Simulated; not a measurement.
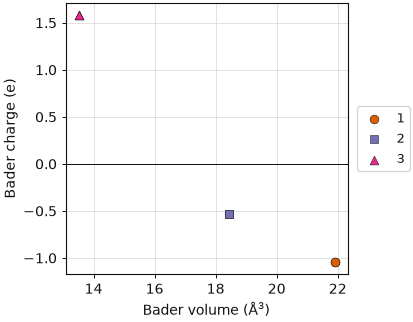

Bader charges of the atoms (positive: electrons lost), against the volumes of their basins.

Calculation on ZrGeSe, space group P4/nmm (No. 129), 6 atoms in the cell, a structure borrowed from another compound.

Computed with an electronic-structure code: DFT with PBE, PAW plane waves, no spin polarisation, 7×7×3 k mesh, 420 eV cutoff, cold smearing of 0.024 eV.

Which number is which element?

1 is Se; 2 is Ge; 3 is Zr. The Bader charges are Zr +1.58 e, Ge −0.54 e and Se −1.04 e.

The structure was built from a prototype or by substitution, so it need not be a known phase. The atoms aren't at rest in this cell (largest force 1.3 eV/Å), so the relaxed material can differ. The cell is at 10 GPa in this functional.

The run behind this (6 atoms in its input) needed 54 s (wall time) on one thread (processor not recorded). The program was a development build.
